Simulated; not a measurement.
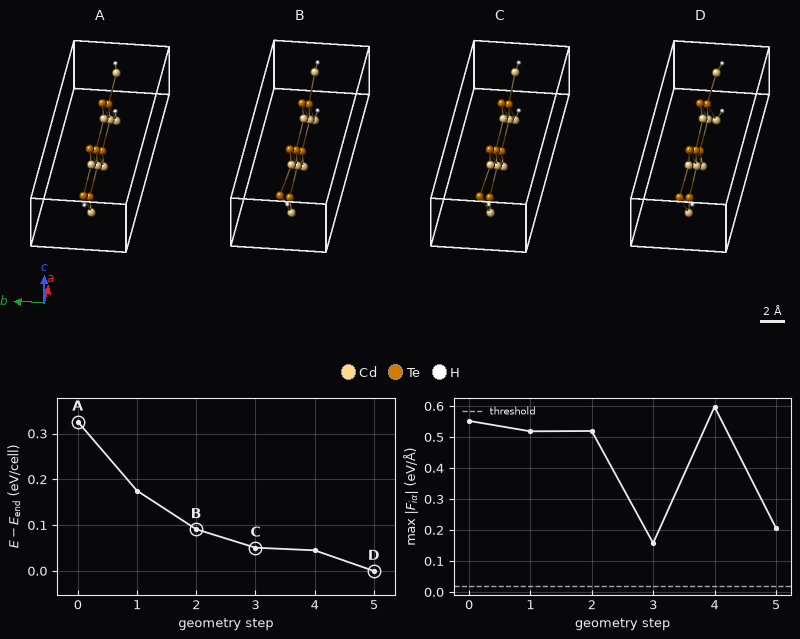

Frames of a relaxation of a wire of composition Cd5Te5H2, marked on the history of the run. The picture is a ball-and-stick view of the cell of the calculation, with the vacuum cut short, seen from a free direction.

Case: zigzag ribbon, 5 formula units a period, edges capped with H.

These are results of an electronic-structure code, DFT PBE, scalar-relativistic, plane waves, PAW, not measurements.

The input:
```yaml
crystal:
  lattice:
    - [30.0, 0.0, 0.0]
    - [0.0, 9.8, 0.0]
    - [0.0, 0.0, 4.7174466682]
  atoms:
    - { symbol: Cd, position: [0.249679221, 0.4744723657, 0.0] }
    - { symbol: Cd, position: [0.3858601762, 0.4744723657, 0.5] }
    - { symbol: Cd, position: [0.5220411314, 0.4744723657, 0.0] }
    - { symbol: Cd, position: [0.6582220866, 0.4744723657, 0.5] }
    - { symbol: Cd, position: [0.7944030418, 0.4744723657, 0.0] }
    - { symbol: Te, position: [0.2042855693, 0.5255276343, 0.5] }
    - { symbol: Te, position: [0.3404665245, 0.5255276343, 0.0] }
    - { symbol: Te, position: [0.4766474797, 0.5255276343, 0.5] }
    - { symbol: Te, position: [0.6128284349, 0.5255276343, 0.0] }
    - { symbol: Te, position: [0.74900939, 0.5255276343, 0.5] }
    - { symbol: H, position: [0.8501370719, 0.5058150289, 1.0] }
    - { symbol: H, position: [0.1498629281, 0.4949224455, 0.5] }
basis:
  ecutwfc: 420
kpoints:
  mp_grid: { grid: [1, 1, 12] }
hamiltonian:
  xc: pbe
scf:
  occupations: { method: gaussian, width: 0.05 }
output:
  forces: true
  stress: true
  eigenvalues: true
  populations: true
  write_density: true
  write_potential: true
  elf: true
  volumetric_format: npy
relax:
  adjacent_minimum: "off"
  f_tol: 0.02
  max_steps: 45
  cell: { fix: [a, b, alpha, beta, gamma], stress_tol: 0.03 }
```

Command:
```bash
dft run input.yaml --threads 4 --pin off --max-ram 11264MiB --backend cpu --events-out ev --progress --plain --runs-dir out
```

Question: Describe the path.

Answer: The run was cut off at its time limit before it had confirmed the relaxation, so the last structure need not be the relaxed one. The atom that moves furthest relative to the layer's centre is H12 (0.69 Å). Largest moves by element: H 0.69 Å, Te 0.41 Å, Cd 0.23 Å. Along the periodic axis the drawn cell goes c 4.717 → 4.689 Å (−0.6 %). Some distances before and after: Cd1–Te6 2.769 → 2.867 Å, Cd4–Te10 2.769 → 2.700 Å, Cd1–Te7 2.769 → 2.709 Å, Cd2–Te8 2.769 → 2.717 Å. Among the angles between lasting bonds that change: Cd1–Te6–H12 116.8° → 101.7°, Te6–Cd1–Te6 116.8° → 109.8°, Cd1–Te6–Cd1 116.8° → 109.8°. Over 5 geometry steps the energy falls by 0.326 eV per cell of the calculation. The largest force component goes from 0.55 to 0.21 eV/Å. From step 0 to 2: Te6 moves most (0.30 Å), energy −0.235 eV per cell of the calculation. From step 2 to 3: Te and H atoms move most (0.13 Å), energy −40.3 meV per cell of the calculation. From step 3 to 5: H atoms move most (0.30 Å), energy −50.8 meV per cell of the calculation.

```
step  E − E(0), meV/atom  largest force component, eV/Å
   0                0.00                         0.5523
   1              -12.56                         0.5187
   2              -19.58                         0.5197
   3              -22.94                         0.1578
   4              -23.42                         0.5981
   5              -27.17                         0.2072
```

The PBE cell relaxation behind this (12 atoms in its input) was stopped at its time limit after 4.2 min of wall time on 4 threads of AMD EPYC 7R43 (Zen 3), with a peak memory of 3.4 GiB. The host was shared, so the time is rough. The program was a development build.
